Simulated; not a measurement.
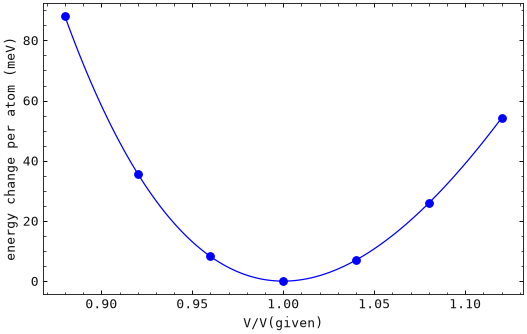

The picture above shows the energy change per atom against V/V(given).

Method: plane-wave DFT, scalar-relativistic PAW made under PBE with cores redone for the functional, no dispersion; the given relaxed cell is scaled uniformly, energy at zero smearing counts from the unscaled cell, pressure at the given Fermi-Dirac smearing is positive in compression. Level: RPBE, no spin polarisation.

For which of these solids was it computed?
A. Cu, P6_3/mmc (No. 194), 12.4 Å³/atom
B. W, P6_3/mmc (No. 194), 16.7 Å³/atom
C. Rh, Im-3m (No. 229), 14.8 Å³/atom

A, Cu: energy change per atom from 0.00 meV to 87.96 meV, V0 12.42 Å³/atom, B0 122 GPa. The others give: Rh, energy change per atom from 0 meV to 178 meV, V0 14.75 Å³/atom, B0 215 GPa; W, energy change per atom from 0 meV to 252 meV, V0 16.7 Å³/atom, B0 273 GPa.

Time and hardware: 21 timed runs behind this (RPBE equation of state) took 0.72 to 4.9 s of wall time each (median 2.7 s), on 2 threads of Arm Neoverse V1 (where recorded). Some hosts were shared, and the program was a development build.
